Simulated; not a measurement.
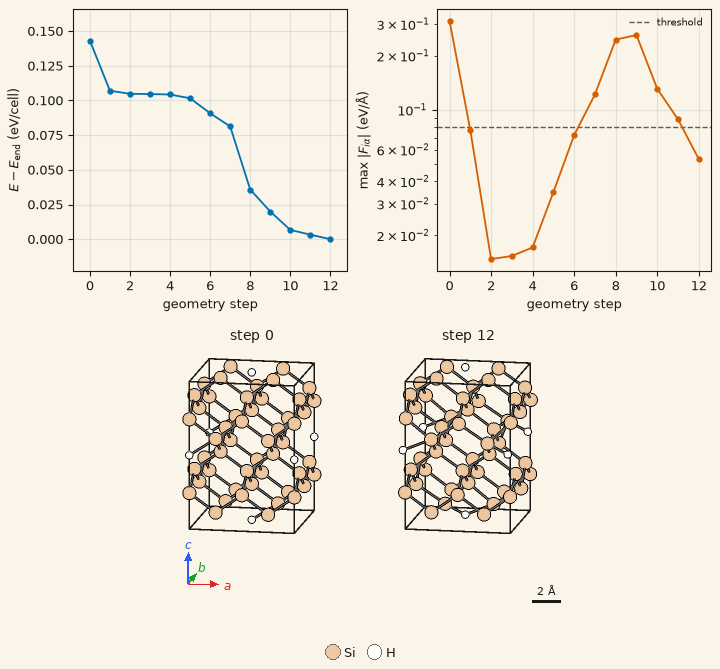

First and last geometry of a relaxation of a defect cell of composition Si16H, with the history of the run. The picture is a ball-and-stick view of the conventional cell (2 times the calculation's cell) (origin shifted), seen slightly off an axis. Lengths and directions refer to the drawn axes.

It is an interstitial H in diamond Si. The run prepares the start of a later molecular dynamics calculation, from a guessed geometry.

Level of theory: DFT PBE, scalar-relativistic, plane waves, PAW.

Input file:
```yaml
crystal:
  lattice:
    - [0.0, 5.43, 5.43]
    - [5.43, 0.0, 5.43]
    - [5.43, 5.43, 0.0]
  atoms:
    - { symbol: Si, position: [0.0, 0.0, 0.0] }
    - { symbol: Si, position: [0.125, 0.125, 0.125] }
    - { symbol: Si, position: [0.0, 0.0, 0.5] }
    - { symbol: Si, position: [0.125, 0.125, 0.625] }
    - { symbol: Si, position: [0.0, 0.5, 0.0] }
    - { symbol: Si, position: [0.125, 0.625, 0.125] }
    - { symbol: Si, position: [0.0, 0.5, 0.5] }
    - { symbol: Si, position: [0.125, 0.625, 0.625] }
    - { symbol: Si, position: [0.5, 0.0, 0.0] }
    - { symbol: Si, position: [0.625, 0.125, 0.125] }
    - { symbol: Si, position: [0.5, 0.0, 0.5] }
    - { symbol: Si, position: [0.625, 0.125, 0.625] }
    - { symbol: Si, position: [0.5, 0.5, 0.0] }
    - { symbol: Si, position: [0.625, 0.625, 0.125] }
    - { symbol: Si, position: [0.5, 0.5, 0.5] }
    - { symbol: Si, position: [0.625, 0.625, 0.625] }
    - { symbol: H, position: [0.2427443, 0.2461925, 0.2538507], spin: 1.0 }
magnetization:
  spin_polarized: true
basis:
  ecutwfc: 420.0
kpoints:
  mp_grid: { grid: [2, 2, 2] }
hamiltonian:
  xc: pbe
scf:
  occupations: { method: fermi_dirac, width: 0.02 }
  lower_state_search: "off"
relax:
  f_tol: 0.08
  max_steps: 25
  adjacent_minimum: "off"
```

Run as
```bash
dft run input.yaml --threads 1 --pin off --max-ram 3072MiB --backend cpu --events-out ev --progress --plain --runs-dir out
```

Did the run converge, and what did it change?

It converged. H17 moves most: 0.41 Å along [−2 0 3]. Largest moves by element: H 0.41 Å, Si 0.31 Å. The cell doesn't change. Near-neighbour distances that change, for instance: Si2–H17 2.306 → 1.653 Å, Si1–Si2 2.351 → 2.515 Å, Si4–H17 2.328 → 2.249 Å, Si3–Si12 2.351 → 2.334 Å. New near contacts form: Si2–H17 (2.31 → 1.65 Å). Bond angles that change, for instance: Si2–Si3–Si4 109.5° → 97.8°, Si1–Si2–Si5 109.5° → 101.3°, Si2–Si9–Si10 109.5° → 102.6°. After 12 geometry steps the energy has fallen by 0.143 eV per cell of the calculation. Largest force component: 0.31 eV/Å at the start, 0.053 eV/Å at the end. The forces were under the threshold at step 1 (counted from 0), but the run went on from there. The program noted that the starting moments weren't kept.

```csv
step,"E − E(0), meV/atom","largest force component, eV/Å"
0,0.00,0.3141
1,-2.13,0.0772
2,-2.26,0.0148
3,-2.27,0.0153
4,-2.29,0.0171
5,-2.45,0.0348
6,-3.08,0.0723
7,-3.64,0.1218
8,-6.32,0.2464
9,-7.25,0.2612
10,-8.03,0.1311
11,-8.23,0.0886
12,-8.42,0.0532
```

Limits of the set-up: the k-point mesh may be coarse for a cell with partly filled bands; the periodic images lie only 7.7 Å apart, so the values are limited by the cell's size.

The PBE relaxation behind this (17 atoms in its input) took 3.3 min of wall time on one thread of Arm Neoverse V1, with a peak memory of 0.69 GiB. The host was shared, so the time is rough. The program was a development build.
